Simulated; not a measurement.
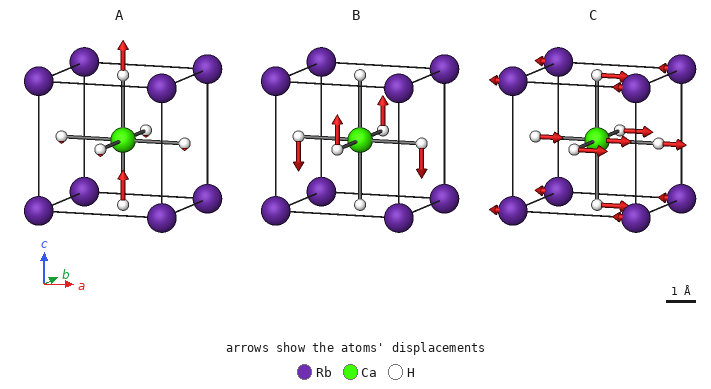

Modes of solid RbCaH₃ (a generated structure), space group Pm-3m (No. 221), at the zone centre (one member of each degenerate set). Displacements are drawn as red arrows; their common scale and sign are arbitrary. A ball-and-stick model of the cell of the calculation, seen slightly off an axis. Only the shorter bonds are drawn.

Level of theory: DFT PBE, scalar-relativistic, plane waves, PAW.

Frequencies are those without the non-analytic (LO–TO) term.

Give the symmetry species and the selection rules of each.

Answer. A is T₁u, infrared-active by symmetry (1069 cm⁻¹). B is T₂u, silent by symmetry (neither infrared- nor Raman-active) (386 cm⁻¹). C is T₁u, infrared-active by symmetry (98 cm⁻¹). The crystal has a centre of inversion, so no mode is both.

Cost: the PBE phonon run behind this needed 3.5 min of wall time on one thread of Arm Neoverse V1, with a peak memory of 0.78 GiB. The host was shared with other jobs. The program was a development build.
